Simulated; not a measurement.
## Geometry relaxation of GaAs (part 1 of 2)

GaAs (4 atoms in the cell), computed with DFT PBE, scalar-relativistic, plane waves, PAW, no spin polarisation.

The structure was made by a generator, so it may or may not be a known phase.

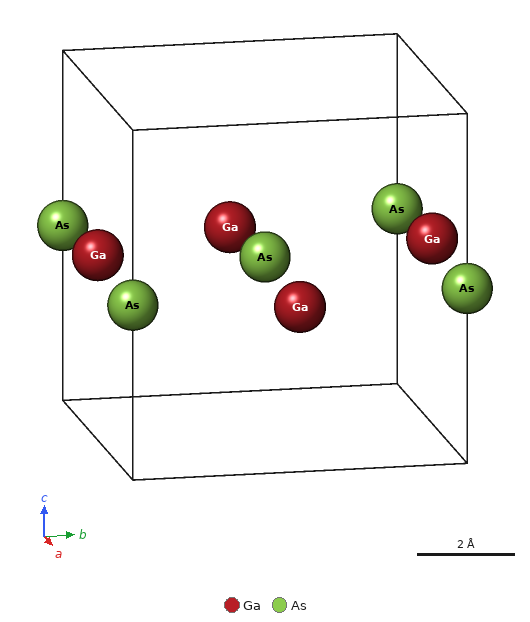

The input geometry (ball-and-stick view of the cell of the calculation, with the vacuum cut short, seen slightly off an axis).

## Input file
```yaml
crystal:
  lattice:
    - [7.045669, 0.0, 0.0]
    - [0.0, 7.045669, 0.0]
    - [0.0, 0.0, 15.0]
  atoms:
    - { symbol: Ga, position: [0.5, 0.0, 0.51428719] }
    - { symbol: Ga, position: [0.0, 0.5, 0.48571281] }
    - { symbol: As, position: [0.0, 0.0, 0.5] }
    - { symbol: As, position: [0.5, 0.5, 0.5] }
  periodic: [true, true, false]
basis:
  ecutwfc: 420
kpoints:
  mp_grid: { grid: [4, 4, 1] }
hamiltonian:
  xc: pbe
scf:
  occupations: { method: gaussian, width: 0.1 }
  lower_state_search: "off"
output:
  forces: true
  stress: true
  eigenvalues: true
relax:
  adjacent_minimum: "off"
  f_tol: 0.04
  max_steps: 70
  cell: { stress_2d_tol: 0.16 }
```

Machine: 1 thread of Arm Neoverse V2, 24 GiB of memory available, shared host.

Launch command:
```bash
dft run input.yaml --threads 1 --pin off --max-ram 2560MiB --backend cpu --events-out ev --progress --plain --runs-dir out
```

## What the program printed
```
Warning: crystal.periodic: the lattice vector that does not repeat stood 0.000° off the slab's normal, 15.000 Å along it as the deck builds it. The run solves the slab on a vector along the normal, 24.657 Å long, with every atom where it was (on the deck's vector they left 14.57 Å outside them, and the widest stretch free of ions among them is 0.21 Å). A fractional position that the run reports is one of the run's cell, which starts as this one, and not of the deck's: it goes into a deck with that cell's vectors. The slab on that cell runs as it stands in a deck that lists each atom with its symbol and moment, types crystal.periodic and leaves out crystal.checkpoint, crystal.saddle_side, crystal.structure_sha256, crystal.space_group, crystal.setting, crystal.reduce_to_primitive, crystal.supercell, crystal.defects and each atom's wyckoff. Where those keys changed the vectors of the plane, lay the indices of each lattice_plane and lattice_line anew on these rows. Along the normal they count this vector already. An outside_sphere can name other atoms there (type this run's as sites). In the order of the run's atom list the slab is: crystal.lattice: [[7.045669, 0.0, 0.0], [0.0, 7.045669, 0.0], [0.0, 0.0, 24.6572314]]; position: [0.5, 0.0, 0.3128618831877451]; position: [0.0, 0.5, 0.29547892185494923]; position: [0.0, 0.0, 0.30417040252134714]; position: [0.5, 0.5, 0.30417040252134714];
crystal.periodic: the lattice vector that does not repeat stood 0.000° off the slab's normal, 15.000 Å along it as the deck builds it. The run solves the slab on a vector along the normal, 24.657 Å long, with every atom where it was (on the deck's vector they left 14.57 Å outside them, and the widest stretch free of ions among them is 0.21 Å). A fractional position that the run reports is one of the run's cell, which starts as this one, and not of the deck's: it goes into a deck with that cell's vectors. The slab on that cell runs as it stands in a deck that lists each atom with its symbol and moment, types crystal.periodic and leaves out crystal.checkpoint, crystal.saddle_side, crystal.structure_sha256, crystal.space_group, crystal.setting, crystal.reduce_to_primitive, crystal.supercell, crystal.defects and each atom's wyckoff. Where those keys changed the vectors of the plane, lay the indices of each lattice_plane and lattice_line anew on these rows. Along the normal they count this vector already. An outside_sphere can name other atoms there (type this run's as sites). In the order of the run's atom list the slab is: crystal.lattice: [[7.045669, 0.0, 0.0], [0.0, 7.045669, 0.0], [0.0, 0.0, 24.6572314]]; position: [0.5, 0.0, 0.3128618831877451]; position: [0.0, 0.5, 0.29547892185494923]; position: [0.0, 0.0, 0.30417040252134714]; position: [0.5, 0.5, 0.30417040252134714];
Engine: dft, aarch64-unknown-linux-gnu
Pseudopotentials: kind: paw
Pseudopotential: Ga, paw, valence charge 13, recommended cutoff 420 eV (normal), Ga.paw
Pseudopotential: As, paw, valence charge 15, recommended cutoff 420 eV (normal), As.paw
Functional definition: PBE
  parameter kappa = 0.804
  parameter beta = 0.06672455060314922
  exchange = pbe_x(kappa = kappa, mu = beta*pi^2/3)
  correlation = pbe_c(beta = beta)
Crystal: 4 atoms, lattice volume = 1224.021 Å³
Basis set: ecut = 420 eV, 23959 PW (Γ), exchange–correlation on 96×96×360 points (8 copies of the dense FFT grid, shifted against one another)
Bands: 34, of which v1, the nominal top of the filled ones, is band 28 counted from 1 (27 counted from 0)
Symmetry: 16 space group operations
Space group: P4/nmm (ITA 129), of the structure as read, at distance tolerance 1.1e-4 Å
k-points: 6 of 16
Non-local potential: Ga, projectors of the file, l = 0: 2, l = 1: 2, l = 2: 3, l = 3: 1
Non-local potential: As, projectors of the file, l = 0: 2, l = 1: 2, l = 2: 3, l = 3: 1
PAW form: soft (Blöchl's): semilocal exchange-correlation on the pseudo side does not see the compensation charge
PAW one-centre angular grid: Ga, 590 points (default); XC on 64 Gauss nodes
PAW one-centre angular grid: As, 590 points (default); XC on 64 Gauss nodes
Initial density: superposition of atomic densities (neutral atoms: chi_scale 0, normalization atom), corrected by the library's trained network
Initial wavefunctions: pseudopotential atomic-orbital guess
Functional: x = pbe(κ = 0.804, μ = 0.2195149727645171), c = pbe(β = 0.06672455060314922)
SCF iter   1: F=—  HF=-17271.631825 eV  |F-HF|=—  |Δ(HF+E_count)|=         —  Δρ=3.39e-3  dr2=2.15e-1  ethr=1.77e-3  ⟨swp⟩=7.3  Hψ=754  notcnv=0
preconditioner: auto → LDOS  [metal: Δε(μ)=0.087 eV  Ē_g=5.469 eV  σ=0.100 eV  W_gap=0.46  n_scr=92 (ndim 8)  ℏωp=4.2 eV  f_vac=0.806  D(μ)=12.89/eV (n_scr^D=66)  β→1.0]
SCF iter   2: F=—  HF=-17271.611161 eV  |F-HF|=—  |Δ(HF+E_count)|=   2.07e-2  Δρ=3.03e-3  dr2=1.17e-1  ethr=3.84e-4  ⟨swp⟩=2.0  Hψ=334  notcnv=0  defer=2
SCF iter   3: F=—  HF=-17271.593084 eV  |F-HF|=—  |Δ(HF+E_count)|=   1.81e-2  Δρ=3.70e-4  dr2=4.65e-3  ethr=2.09e-4  ⟨swp⟩=2.0  Hψ=274  notcnv=0  defer=2
SCF iter   4: F=—  HF=-17271.593382 eV  |F-HF|=—  |Δ(HF+E_count)|=   2.98e-4  Δρ=1.51e-4  dr2=8.17e-4  ethr=8.31e-6  ⟨swp⟩=2.0  Hψ=371  notcnv=0  defer=2
SCF iter   5: F=—  HF=-17271.593050 eV  |F-HF|=—  |Δ(HF+E_count)|=   3.31e-4  Δρ=5.86e-5  dr2=9.58e-5  ethr=1.46e-6  ⟨swp⟩=2.0  Hψ=370  notcnv=0  defer=2
SCF iter   6: F=—  HF=-17271.593190 eV  |F-HF|=—  |Δ(HF+E_count)|=   1.39e-4  Δρ=5.85e-5  dr2=3.18e-5  ethr=1.71e-7  ⟨swp⟩=2.3  Hψ=373  notcnv=0  defer=2
SCF iter   7: F=—  HF=-17271.593161 eV  |F-HF|=—  |Δ(HF+E_count)|=   2.85e-5  Δρ=1.34e-5  dr2=5.55e-6  ethr=5.67e-8  ⟨swp⟩=2.5  Hψ=377  notcnv=0  defer=2
SCF iter   8: F=—  HF=-17271.593165 eV  |F-HF|=—  |Δ(HF+E_count)|=   4.10e-6  Δρ=8.17e-6  dr2=1.09e-6  ethr=9.91e-9  ⟨swp⟩=2.0  Hψ=331  notcnv=0  defer=2
SCF iter   9: F=-17271.593165 eV  HF=-17271.593165 eV  |F-HF|=6.32e-8  |Δ(HF+E_count)|=   4.16e-7  Δρ=1.11e-6  dr2=2.65e-8  ethr=1.79e-10  ⟨swp⟩=6.3  Hψ=1037  notcnv=0
SCF 1 converged in 9 iterations: F = -17271.593165 eV  dr2 = 2.65e-8
  greatest PAW one-centre occupation: 0.999 electrons in one spin orbital (limit 2), on the As atom at site 3 (counted from 0), in its partial waves of l = 2
relax step   1: F+E_penalty+E_count = -17271.59316479 eV  Δ(F+E_penalty+E_count) = +0.000e0 eV  max|allowed force component| = 1.671e-1 eV/Å  Δτ_max = 0.0000 Å  P = -3.099 N/m  Ω = 1224.021 Å³  fix = [c, alpha, beta]  reactions: c +0.000 N/m  (9 SCF iters, dr2 threshold 1.00e-7 eV, accepted)
Crystal: 4 atoms, lattice volume = 1113.984 Å³
Basis set: ecut = 420 eV, 21771 PW (Γ), exchange–correlation on 96×96×360 points (8 copies of the dense FFT grid, shifted against one another)
Initial density: handed on by an earlier stage of this run
Initial wavefunctions: those handed on with the density
iter 1 solved again at ethr=3.25e-5 eV; its pass at ethr=3.10e-3 eV (dr2=1.82e-2 eV) is discarded
SCF iter   1: F=—  HF=-17272.573871 eV  |F-HF|=—  |Δ(HF+E_count)|=         —  Δρ=1.30e-3  dr2=1.76e-2  ethr=3.25e-5  ⟨swp⟩=2.2  Hψ=1209  notcnv=0
preconditioner: auto → LDOS  [metal: Δε(μ)=0.069 eV  Ē_g=11.876 eV  σ=0.100 eV  W_gap=0.38  n_scr=84 (ndim 8)  ℏωp=6.7 eV  f_vac=0.805  D(μ)=8.96/eV (n_scr^D=28)  β→1.0]
SCF iter   2: F=—  HF=-17272.573041 eV  |F-HF|=—  |Δ(HF+E_count)|=   8.30e-4  Δρ=6.62e-4  dr2=5.49e-3  ethr=3.14e-5  ⟨swp⟩=2.0  Hψ=342  notcnv=0
SCF iter   3: F=—  HF=-17272.571859 eV  |F-HF|=—  |Δ(HF+E_count)|=   1.18e-3  Δρ=1.12e-4  dr2=1.97e-4  ethr=9.80e-6  ⟨swp⟩=2.0  Hψ=341  notcnv=0
SCF iter   4: F=—  HF=-17272.571963 eV  |F-HF|=—  |Δ(HF+E_count)|=   1.04e-4  Δρ=6.56e-5  dr2=2.96e-5  ethr=3.51e-7  ⟨swp⟩=2.5  Hψ=382  notcnv=0
SCF iter   5: F=—  HF=-17272.571945 eV  |F-HF|=—  |Δ(HF+E_count)|=   1.78e-5  Δρ=1.43e-5  dr2=2.51e-6  ethr=5.28e-8  ⟨swp⟩=2.0  Hψ=372  notcnv=0
SCF iter   6: F=-17272.571950 eV  HF=-17272.571949 eV  |F-HF|=8.50e-7  |Δ(HF+E_count)|=   3.58e-6  Δρ=5.45e-6  dr2=2.51e-7  ethr=7.14e-10  ⟨swp⟩=9.3  Hψ=1054  notcnv=0
SCF 2 converged in 6 iterations: F = -17272.571950 eV  dr2 = 2.51e-7
[... from here on the iterations of each SCF are left out, up to the last one ...]
relax step   2: F+E_penalty+E_count = -17272.57194960 eV  Δ(F+E_penalty+E_count) = -9.788e-1 eV  max|allowed force component| = 8.227e-2 eV/Å  Δτ_max = 0.1209 Å  P = -3.719 N/m  Ω = 1113.984 Å³  energy of the carried Pulay correction = +1.335e-3 eV  fix = [c, alpha, beta]  reactions: c +0.000 N/m  (6 SCF iters, dr2 threshold 4.00e-7 eV, accepted)
Crystal: 4 atoms, lattice volume = 1002.415 Å³
Basis set: ecut = 420 eV, 19599 PW (Γ), exchange–correlation on 96×96×360 points (8 copies of the dense FFT grid, shifted against one another)
preconditioner: auto → LDOS  [insulator: Δε(μ)=0.142 eV  Ē_g=12.079 eV  σ=0.100 eV  W_gap=0.67  n_scr=84 (ndim 8)  ℏωp=7.0 eV  f_vac=0.804  D(μ)=4.34/eV (n_scr^D=6)  ε∞_Penn≈1.3  β→1.0]
SCF 3 converged in 7 iterations: F = -17273.729841 eV  dr2 = 6.64e-8
relax step   3: F+E_penalty+E_count = -17273.72984131 eV  Δ(F+E_penalty+E_count) = -1.158e0 eV  max|allowed force component| = 3.210e-2 eV/Å  Δτ_max = 0.0628 Å  P = -4.412 N/m  Ω = 1002.415 Å³  energy of the carried Pulay correction = +2.824e-3 eV  fix = [c, alpha, beta]  reactions: c +0.000 N/m  (7 SCF iters, dr2 threshold 4.00e-7 eV, accepted)
Crystal: 4 atoms, lattice volume = 897.155 Å³
Basis set: ecut = 420 eV, 17487 PW (Γ), exchange–correlation on 96×96×360 points (8 copies of the dense FFT grid, shifted against one another)
preconditioner: auto → LDOS  [insulator: Δε(μ)=0.189 eV  Ē_g=12.378 eV  σ=0.100 eV  W_gap=0.76  n_scr=84 (ndim 8)  ℏωp=7.4 eV  f_vac=0.804  D(μ)=3.11/eV (n_scr^D=6)  ε∞_Penn≈1.4  β→1.0]
SCF 4 converged in 7 iterations: F = -17274.961295 eV  dr2 = 7.46e-8
relax step   4: F+E_penalty+E_count = -17274.96129517 eV  Δ(F+E_penalty+E_count) = -1.231e0 eV  max|allowed force component| = 7.835e-3 eV/Å  Δτ_max = 0.0246 Å  P = -4.720 N/m  Ω = 897.155 Å³  energy of the carried Pulay correction = +4.373e-3 eV  fix = [c, alpha, beta]  reactions: c +0.000 N/m  (7 SCF iters, dr2 threshold 4.00e-7 eV, accepted)
Crystal: 4 atoms, lattice volume = 799.979 Å³
Basis set: ecut = 420 eV, 15711 PW (Γ), exchange–correlation on 96×96×360 points (8 copies of the dense FFT grid, shifted against one another)
preconditioner: auto → LDOS  [insulator: Δε(μ)=0.249 eV  Ē_g=12.714 eV  σ=0.100 eV  W_gap=0.79  n_scr=84 (ndim 8)  ℏωp=7.9 eV  f_vac=0.804  D(μ)=2.72/eV (n_scr^D=6)  ε∞_Penn≈1.4  β→1.0]
SCF 5 converged in 9 iterations: F = -17276.091361 eV  dr2 = 1.33e-10
relax step   5: F+E_penalty+E_count = -17276.09136087 eV  Δ(F+E_penalty+E_count) = -1.130e0 eV  max|allowed force component| = 2.314e-3 eV/Å  Δτ_max = 0.0043 Å  P = -4.279 N/m  Ω = 799.979 Å³  energy of the carried Pulay correction = +5.947e-3 eV  fix = [c, alpha, beta]  reactions: c +0.000 N/m  (9 SCF iters, dr2 threshold 4.00e-7 eV, accepted)
Crystal: 4 atoms, lattice volume = 706.407 Å³
Basis set: ecut = 420 eV, 13707 PW (Γ), exchange–correlation on 96×96×360 points (8 copies of the dense FFT grid, shifted against one another)
preconditioner: auto → LDOS  [insulator: Δε(μ)=0.193 eV  Ē_g=13.099 eV  σ=0.100 eV  W_gap=0.74  n_scr=78 (ndim 8)  ℏωp=8.4 eV  f_vac=0.805  D(μ)=3.12/eV (n_scr^D=6)  ε∞_Penn≈1.4  β→1.0]
SCF 6 converged in 8 iterations: F = -17276.912009 eV  dr2 = 1.97e-8
relax step   6: F+E_penalty+E_count = -17276.91200926 eV  Δ(F+E_penalty+E_count) = -8.206e-1 eV  max|allowed force component| = 7.006e-4 eV/Å  Δτ_max = 0.0001 Å  P = -2.251 N/m  Ω = 706.407 Å³  energy of the carried Pulay correction = +7.609e-3 eV  fix = [c, alpha, beta]  reactions: c +0.000 N/m  (8 SCF iters, dr2 threshold 4.00e-7 eV, accepted)
Crystal: 4 atoms, lattice volume = 620.520 Å³
Basis set: ecut = 420 eV, 12191 PW (Γ), exchange–correlation on 96×96×360 points (8 copies of the dense FFT grid, shifted against one another)
preconditioner: auto → LDOS  [metal: Δε(μ)=0.084 eV  Ē_g=13.563 eV  σ=0.100 eV  W_gap=0.39  n_scr=70 (ndim 8)  ℏωp=8.9 eV  f_vac=0.806  D(μ)=7.16/eV (n_scr^D=30)  β→1.0]
SCF 7 converged in 10 iterations: F = -17276.938322 eV  dr2 = 3.16e-10
relax step   7: F+E_penalty+E_count = -17276.93832195 eV  Δ(F+E_penalty+E_count) = -2.631e-2 eV  max|allowed force component| = 4.698e-3 eV/Å  Δτ_max = 0.0007 Å  P = +2.749 N/m  Ω = 620.520 Å³  energy of the carried Pulay correction = +9.278e-3 eV  fix = [c, alpha, beta]  reactions: c +0.000 N/m  (10 SCF iters, dr2 threshold 4.00e-7 eV, accepted)
Crystal: 4 atoms, lattice volume = 657.605 Å³
Basis set: ecut = 420 eV, 12923 PW (Γ), exchange–correlation on 96×96×360 points (8 copies of the dense FFT grid, shifted against one another)
preconditioner: auto → LDOS  [metal: Δε(μ)=0.017 eV  Ē_g=13.302 eV  σ=0.100 eV  W_gap=0.09  n_scr=78 (ndim 8)  ℏωp=8.7 eV  f_vac=0.811  D(μ)=7.27/eV (n_scr^D=30)  β→1.0]
SCF 8 converged in 10 iterations: F = -17277.061317 eV  dr2 = 4.43e-11
relax step   8: F+E_penalty+E_count = -17277.06131723 eV  Δ(F+E_penalty+E_count) = -1.230e-1 eV  max|allowed force component| = 6.530e-3 eV/Å  Δτ_max = 0.0067 Å  P = +0.046 N/m  Ω = 657.605 Å³  energy of the carried Pulay correction = +8.540e-3 eV  fix = [c, alpha, beta]  reactions: c +0.000 N/m  (10 SCF iters, dr2 threshold 4.00e-7 eV, accepted)
Crystal: 4 atoms, lattice volume = 658.280 Å³
preconditioner: auto → LDOS  [metal: Δε(μ)=0.033 eV  Ē_g=13.295 eV  σ=0.100 eV  W_gap=0.18  n_scr=78 (ndim 8)  ℏωp=8.7 eV  f_vac=0.809  D(μ)=6.92/eV (n_scr^D=30)  β→1.0]
SCF 9 converged in 9 iterations: F = -17277.061412 eV  dr2 = 6.77e-13
relax step   9: F+E_penalty+E_count = -17277.06141243 eV  Δ(F+E_penalty+E_count) = -9.520e-5 eV  max|allowed force component| = 9.169e-3 eV/Å  Δτ_max = 0.0041 Å  P = +0.004 N/m  Ω = 658.280 Å³  energy of the carried Pulay correction = +8.527e-3 eV  fix = [c, alpha, beta]  reactions: c +0.000 N/m  (9 SCF iters, accepted)
Crystal: 4 atoms, lattice volume = 663.657 Å³
Basis set: ecut = 420 eV, 13027 PW (Γ), exchange–correlation on 96×96×360 points (8 copies of the dense FFT grid, shifted against one another)
preconditioner: auto → LDOS  [insulator: Δε(μ)=0.182 eV  Ē_g=13.272 eV  σ=0.100 eV  W_gap=0.78  n_scr=78 (ndim 8)  ℏωp=8.6 eV  f_vac=0.809  D(μ)=4.15/eV (n_scr^D=8)  ε∞_Penn≈1.4  β→1.0]
SCF 10 converged in 11 iterations: F = -17277.061918 eV  dr2 = 5.06e-13
relax step  10: F+E_penalty+E_count = -17277.06191821 eV  Δ(F+E_penalty+E_count) = -5.058e-4 eV  max|allowed force component| = 6.290e-4 eV/Å  Δτ_max = 0.0909 Å  P = -0.406 N/m  Ω = 663.657 Å³  energy of the carried Pulay correction = +8.422e-3 eV  fix = [c, alpha, beta]  reactions: c +0.000 N/m  (11 SCF iters, accepted)
Crystal: 4 atoms, lattice volume = 656.592 Å³
Basis set: ecut = 420 eV, 12907 PW (Γ), exchange–correlation on 96×96×360 points (8 copies of the dense FFT grid, shifted against one another)
preconditioner: auto → LDOS  [insulator: Δε(μ)=0.197 eV  Ē_g=13.304 eV  σ=0.100 eV  W_gap=0.80  n_scr=78 (ndim 8)  ℏωp=8.7 eV  f_vac=0.808  D(μ)=3.71/eV (n_scr^D=6)  ε∞_Penn≈1.4  β→1.0]
SCF 11 converged in 6 iterations: F = -17277.065962 eV  dr2 = 6.04e-8
relax step  11: F+E_penalty+E_count = -17277.06596233 eV  Δ(F+E_penalty+E_count) = -4.044e-3 eV  max|allowed force component| = 5.047e-3 eV/Å  Δτ_max = 0.0119 Å  P = -0.019 N/m  Ω = 656.592 Å³  energy of the carried Pulay correction = +8.560e-3 eV  fix = [c, alpha, beta]  reactions: c +0.000 N/m  (6 SCF iters, dr2 threshold 3.79e-7 eV, accepted)
Basis set: ecut = 420 eV, 12907 PW (Γ), exchange–correlation on 72×72×360 points (8 copies of the dense FFT grid, shifted against one another)
Initial wavefunctions: pseudopotential atomic-orbital guess (no wavefunctions were taken with the density)
iter 1 solved again at ethr=9.82e-8 eV; its pass at ethr=3.10e-3 eV (dr2=5.50e-5 eV) is discarded
SCF iter   1: F=—  HF=-17277.061780 eV  |F-HF|=—  |Δ(HF+E_count)|=         —  Δρ=9.97e-5  dr2=2.09e-5  ethr=9.82e-8  ⟨swp⟩=5.8  Hψ=1804  notcnv=0
preconditioner: auto → LDOS  [insulator: Δε(μ)=0.195 eV  Ē_g=13.303 eV  σ=0.100 eV  W_gap=0.79  n_scr=78 (ndim 8)  ℏωp=8.7 eV  f_vac=0.809  D(μ)=3.73/eV (n_scr^D=6)  ε∞_Penn≈1.4  β→1.0]
SCF iter   2: F=—  HF=-17277.061814 eV  |F-HF|=—  |Δ(HF+E_count)|=   3.41e-5  Δρ=7.30e-5  dr2=1.80e-5  ethr=3.74e-8  ⟨swp⟩=2.3  Hψ=376  notcnv=0
SCF iter   3: F=—  HF=-17277.061790 eV  |F-HF|=—  |Δ(HF+E_count)|=   2.38e-5  Δρ=3.97e-5  dr2=6.58e-6  ethr=3.21e-8  ⟨swp⟩=2.8  Hψ=450  notcnv=0
SCF iter   4: F=—  HF=-17277.061784 eV  |F-HF|=—  |Δ(HF+E_count)|=   6.33e-6  Δρ=1.10e-5  dr2=4.91e-7  ethr=1.18e-8  ⟨swp⟩=2.7  Hψ=335  notcnv=0
SCF iter   5: F=—  HF=-17277.061791 eV  |F-HF|=—  |Δ(HF+E_count)|=   7.74e-6  Δρ=1.80e-6  dr2=1.50e-8  ethr=8.77e-10  ⟨swp⟩=2.7  Hψ=418  notcnv=0
SCF iter   6: F=—  HF=-17277.061791 eV  |F-HF|=—  |Δ(HF+E_count)|=   5.10e-9  Δρ=2.93e-7  dr2=9.32e-10  ethr=2.68e-11  ⟨swp⟩=3.7  Hψ=488  notcnv=0
iter 7 met the thresholds in force, and the SCF goes on: an eigenvalue changes by 1.66 meV, over its tolerance of 1.03 meV (output.eigenvalues, Limitations)
SCF iter   7: F=-17277.061791 eV  HF=-17277.061791 eV  |F-HF|=1.86e-9  |Δ(HF+E_count)|=   1.85e-9  Δρ=8.91e-8  dr2=5.82e-11  ethr=1.00e-12  ⟨swp⟩=11.0  Hψ=1092  notcnv=0
SCF iter   8: F=-17277.061791 eV  HF=-17277.061791 eV  |F-HF|=7.28e-11  |Δ(HF+E_count)|=   1.80e-9  Δρ=2.10e-8  dr2=3.35e-12  ethr=1.00e-12  ⟨swp⟩=5.2  Hψ=850  notcnv=0
SCF 12 converged in 8 iterations: F = -17277.061791 eV  dr2 = 3.35e-12
relax step  12: F+E_penalty+E_count = -17277.06179147 eV  Δ(F+E_penalty+E_count) = +4.171e-3 eV  max|allowed force component| = 5.116e-3 eV/Å  Δτ_max = 0.0000 Å  P = -0.024 N/m  Ω = 656.592 Å³  fix = [c, alpha, beta]  reactions: c +0.000 N/m  stress off target by 2.42e-2 N/m on what of the cell is left free  SCF on the basis re-selected at this cell (its energy is not comparable with the rows above)  (8 SCF iters)
```

Time and hardware: the PBE cell relaxation behind this (4 atoms in its input) took 4.1 min of wall time on one thread of Arm Neoverse V2. The machine was shared with other jobs. The program was a development build.
